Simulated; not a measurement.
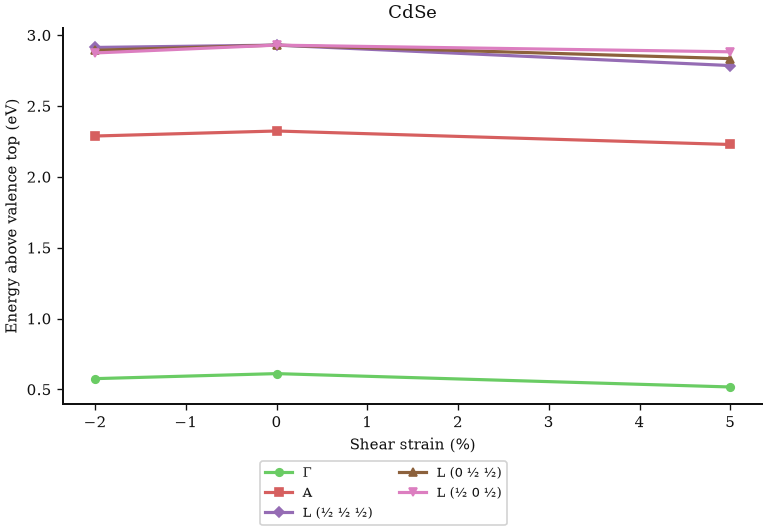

Lowest conduction level at each named k point, counted from the valence-band top at Γ.

System: wurtzite CdSe, space group P6_3mc (No. 186), 4 atoms in the cell, relaxed with r2SCAN; unstrained, a = 4.341 Å, c = 7.077 Å (hexagonal axes). The cell is sheared in the xy plane (engineering strain), and the atoms are relaxed again with r2SCAN. Points keep the names of the unstrained cell; those that the strain makes unlike carry their reduced coordinates. Computed with an electronic-structure code: PBE, built-in PAW set, no spin polarisation, no spin-orbit coupling, 12×12×4 k mesh, 420 eV cutoff, Fermi-Dirac smearing of 0.02 eV.

Question: How does the strain split the L points of the conduction band?

Answer: Unstrained, the L points are equivalent. At +5 % the lowest conduction level is 2.79 eV at L (½ ½ ½), 2.83 eV at L (0 ½ ½) and 2.88 eV at L (½ 0 ½) above the valence top, a splitting of 0.10 eV, or 19 meV for each 1 % of strain on average.

Question: Which of these conduction levels is lowest, and does that change?

Answer: The lowest is the one at Γ, over the whole range, so among these points the gap stays direct.

The values:
| strain | Γ (eV) | A (eV) | L (½ ½ ½) (eV) | L (0 ½ ½) (eV) | L (½ 0 ½) (eV) |
| --- | --- | --- | --- | --- | --- |
| −2 % | 0.58 | 2.29 | 2.91 | 2.89 | 2.87 |
| 0 % | 0.61 | 2.32 | 2.93 | 2.93 | 2.93 |
| +5 % | 0.52 | 2.23 | 2.79 | 2.83 | 2.88 |

The strain splits the twofold valence top at Γ, and levels count from its highest part. Spin-orbit coupling is left out, which matters for Se. LDA, GGA and most meta-GGA functionals understate gaps.

Cost: 3 timed runs behind this (PBE single point; inputs of 4 atoms) took 8.8 to 63 s of wall time each, on 2 to 4 threads of Intel Xeon at 2.5 GHz (Skylake/Cascade Lake) or Intel Xeon at 2.7 GHz (where recorded). Launch command of the longest: `dft run input.yaml --threads 4 --pin off --max-ram 4608MiB --backend cpu --events-out ev --progress --plain --runs-dir out`. Some hosts were shared, so the times are rough. The program was a development build.
